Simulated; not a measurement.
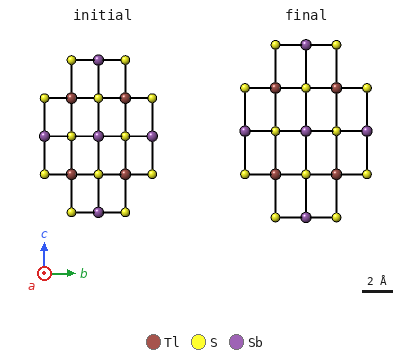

The structure of a crystal of TlSbS$_{2}$ (a generated structure, set up in P4/mmm) before (left) and after (right) a relaxation, at one scale.

Style: ball-and-stick. Shown: the cell of the calculation, along the a axis.

These are results of DFT, PBE, plane waves, PAW, not measurements. (plane-wave cutoff 420 eV; k-point mesh 6 × 6 × 4; occupations fermi dirac; smearing width 0.02 eV; no spin polarisation; cell and atoms relaxed; force threshold 0.005 eV/Å)

Q: Summarise the run.

A: No atom moves by more than 0.005 Å relative to the cell. The drawn cell changes as follows: a = b 3.636 → 4.117 Å (+13.2 %), c 5.142 → 5.829 Å (+13.4 %); the volume changes by +45.3 %. Among the contacts that change: S–Tl 2.571 → 2.911 Å, S–Sb 2.571 → 2.911 Å. The space group stays P4/mmm (No. 123). After 7 accepted moves (9 points after the start) the energy has fallen by 814 meV per atom. All forces vanish by symmetry, so only the cell relaxes. Pressure: 47.62 GPa at the start and 0.00 GPa at the end. The SCF was repeated twice at an unchanged geometry on a basis and grid sized afresh for the cell, which shifted the energy by 8.1 meV per atom at most. The run took of the order of 27 core-seconds on a shared host.
